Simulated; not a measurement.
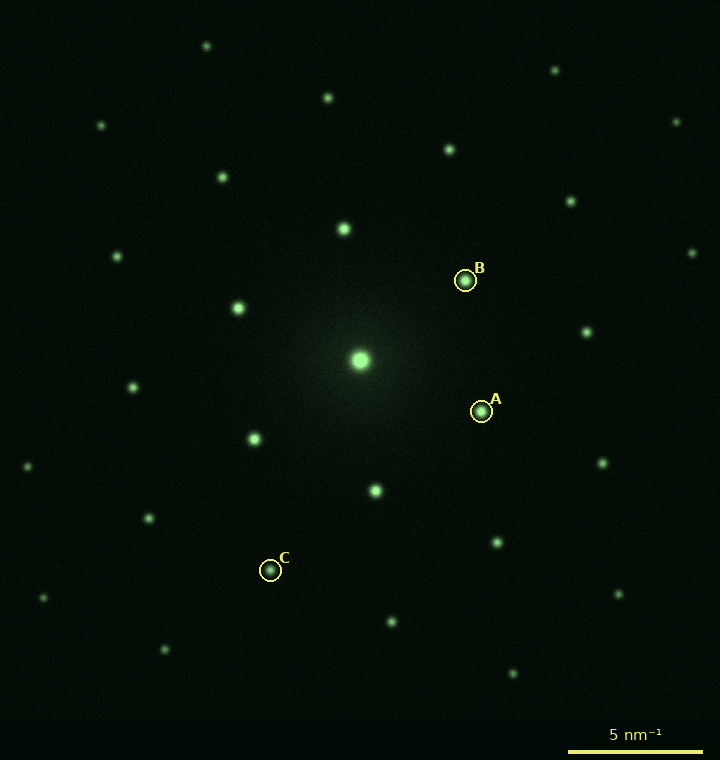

Simulated selected-area electron diffraction pattern (200 kV, kinematic approximation, thin crystal, B = 0.8 Å² for all atoms). The zone axis points towards the electron source and the pattern is seen from the source side.

Ge₂Pt₃, space group R-3m (No. 166), a = 4.04 Å, c = 17.69 Å (hexagonal axes). Structure: the geometry relaxed with the program, DFT PBE, scalar-relativistic, plane waves, PAW; the starting structure was generated, so it need not be a known form of this composition.

| atom | site | symmetry | x | y | z |
| --- | --- | --- | --- | --- | --- |
| Ge | 6c | 3m | 0.3333 | 0.6667 | 0.0724 |
| Pt | 3a | -3m | 0.0000 | 0.0000 | 0.0000 |
| Pt | 6c | 3m | 0.0000 | 0.0000 | 0.2124 |

Spot A is indexed -2 1 0 and spot B -1 -1 0.

**Index the other marked spot.**

C = A − 2B = 0 3 0 (d = 1.167 Å).

**Which zone axis is this?**

The cross product of A and B is parallel to [001]; every spot obeys hu + kv + lw = 0.

Cost: the PBE cell relaxation behind this (5 atoms in its input) took 6.6 min on one thread (processor not recorded). The program was a development build.
